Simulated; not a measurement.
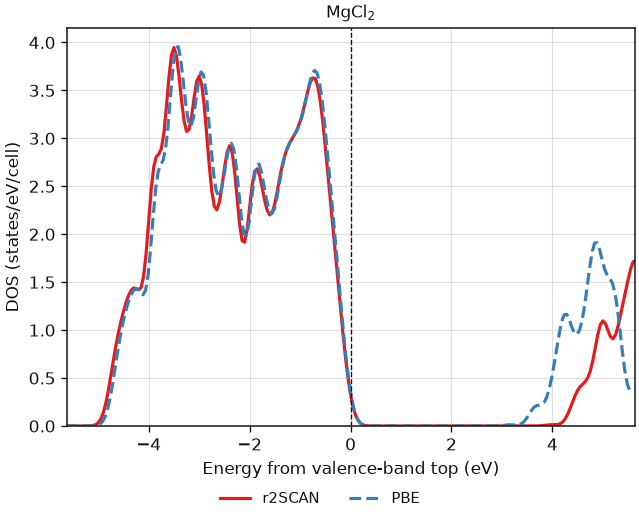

Total densities of states of MgCl₂, space group I4/mmm (No. 139), 3 atoms in the cell, fluorite type, uniaxial (x) strain +2.2%, by two methods on the same cell. The curves are built from the levels of the k mesh with Gaussians 0.3 eV wide, which also blur the band edges. Each is counted from its own valence-band top.

> What changes from one method to the other?

r2SCAN gives a gap of 3.98 eV and PBE gives a gap of 3.16 eV.

Settings. r2SCAN: DFT, r2SCAN, plane waves, PAW, no spin polarisation, 8×8×8 k mesh, 500 eV cutoff. PBE: DFT, PBE, plane waves, PAW, no spin polarisation, 8×8×8 k mesh, 420 eV cutoff, Fermi-Dirac smearing of 0.02 eV.

Timing: of two timed runs behind this (inputs of 3 atoms), the shorter needed 11 s of wall time and the longer 19 s, on 4 threads (processor not recorded). The program was a development build.
